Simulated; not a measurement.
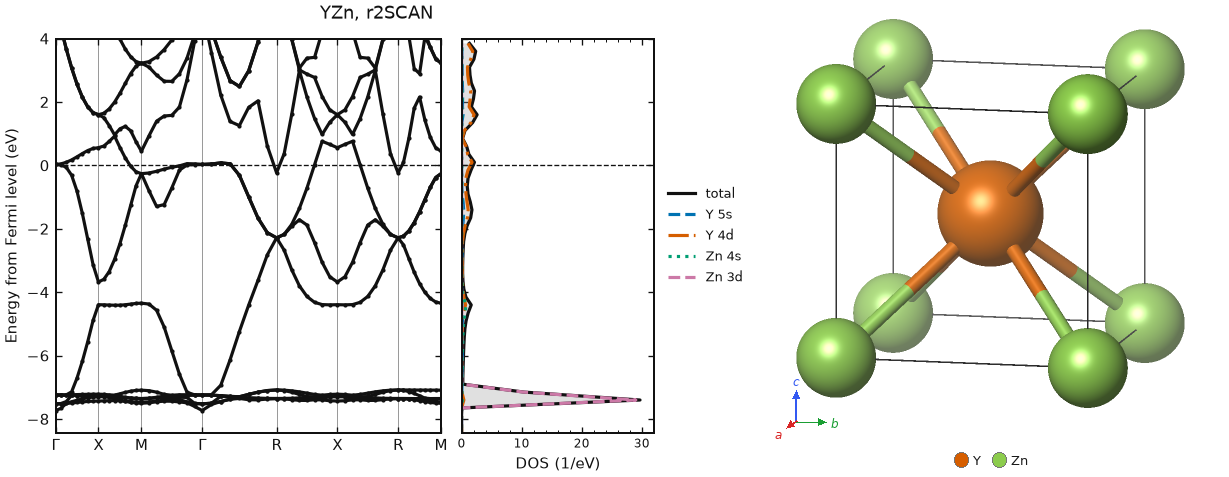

Write a caption that states what the plot shows.

Band structure and density of states of YZn, space group Pm-3m (No. 221), 2 atoms in the cell, a structure borrowed from another compound, beside the structure. Level of theory: DFT with r2SCAN, PAW plane waves, no spin polarisation, 10×10×10 k mesh, 500 eV cutoff, Fermi-Dirac smearing of 0.1 eV. Energies are counted from the Fermi level. The path runs straight from each named point to the next. The partial curves are projected on Löwdin-orthogonalised atomic shells.

A metal: bands cross the Fermi level along this path. At X the nearest levels lie 3.68 eV below and 0.56 eV above the Fermi level. The density of states at the Fermi level is about 1.9 per eV and cell (mean within 0.25 eV), or 0.93 per atom. By projected weight, the states within 0.3 eV of the Fermi level are Y 4d almost alone; the projections cover about 80 % of the total there.

The structure was built from a prototype or by substitution, so it need not be a known phase. The cell is at 6 GPa in this functional.

Timing: the run behind this (2 atoms in its input) took 19 s of wall time on one thread (processor not recorded). The program was a development build.
